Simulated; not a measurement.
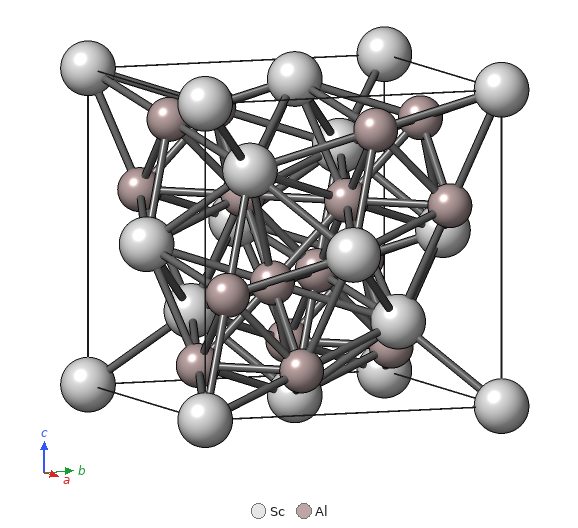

Ball-and-stick drawing of the structure, looking slightly off an axis. The edges of the conventional unit cell are marked. Cell: a = 7.59 Å, b = 7.59 Å, c = 7.59 Å, α = 90.00°, β = 90.00°, γ = 90.00°.

The starting point was a structure type filled with these elements by a generator (whether the compound takes this form wasn't checked). Earlier steps of the study may have refined or changed the cell and positions. It went into a calculation with the program.

### State composition, symmetry and coordination.

The structure is one of ScAl₂. The atoms follow space group Fd-3m (No. 227); the Bravais lattice is face-centred cubic. It adopts the structure known as cubic Laves phase (C15, MgCu₂ type). The cell has 24 atoms, namely 8 Sc, 16 Al. Each Sc has twelve Al and four Sc (about 3.1 Å to Al, 3.3 Å to Sc). The neighbours of Al are six Sc and six Al (about 3.1 Å to Sc, 2.7 Å to Al). The bonds build a three-dimensional framework.

Electronic-structure method: unnamed code, DFT r2SCAN, scalar-relativistic, plane waves, PAW. Parameters: a kinetic-energy cutoff of 500 eV, k-points about 0.18 Å⁻¹ apart, Gaussian smearing of 0.1 eV, no spin polarisation.

### Does it come out as a metal, or with a gap?

No gap: in this calculation bands cross the Fermi level.

### Give the Bader charge of each element.

Sc +1.36 e; Al -0.68 e.

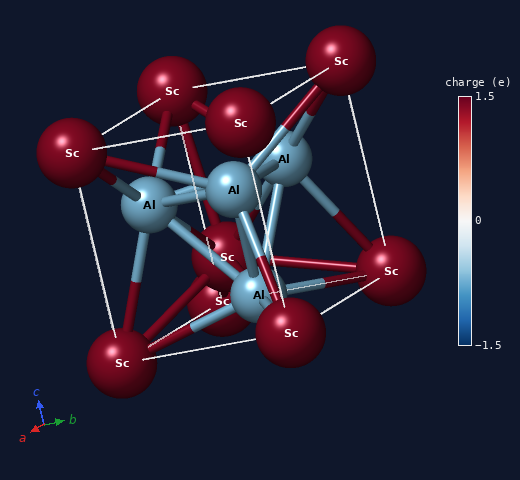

The atoms coloured by those charges. The run's cell of 6 atoms is drawn, so axes and origin can differ from the first picture.

### Is the structure relaxed at this level of theory?

No. All forces vanish to within 0.01 eV/Å. The pressure is -1.1 GPa, so the cell would contract.

The r2SCAN single point behind this (6 atoms in its input) took 38 s of wall time on one thread of Intel Xeon 6975P-C (Granite Rapids), with a peak memory of 0.74 GiB. Launch command: `dft run input.yaml --threads 1 --pin off --max-ram 2560MiB --backend cpu --events-out ev --progress --plain --runs-dir out`. The host was shared, so the time is rough. The program was a development build.
